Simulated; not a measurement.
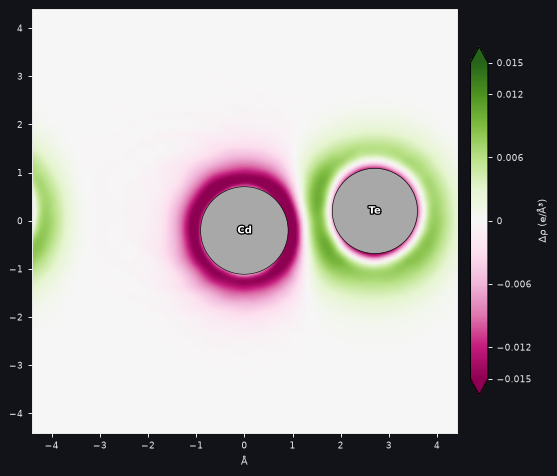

CdTe (slab). Difference of the valence pseudo-densities of two functionals at the same geometry, on the (110) plane of the calculation cell, a cut from vacuum to vacuum: r2SCANH less LDA.

Both computed with an electronic-structure code (plane waves, PAW), on the same k-point mesh. Grey discs cover the atomic cores.

```xyz
2
Lattice="4.6936 0.0000 0.0000 -2.3468 4.0648 0.0000 0.0000 0.0000 24.6000" Properties=species:S:1:pos:R:3 pbc="T T T"
Cd    0.0000    2.7099    7.9970
Te    2.3468    1.3549    8.4031
```

### Where does the change of functional move the electrons?

Against LDA, r2SCANH gives less density around Cd (−0.017 e/Å³ on average at 1.1 Å from the nucleus) and a change of +0.005 e/Å³ at the midpoint of Cd–Te.

Of two timed runs behind this, the shorter took 4.8 s of wall time and the longer 81 s, on 2 threads of AMD EPYC 7R13 (Zen 3), plus one NVIDIA H100 GPU for one of the runs. Shared hosts; development build.
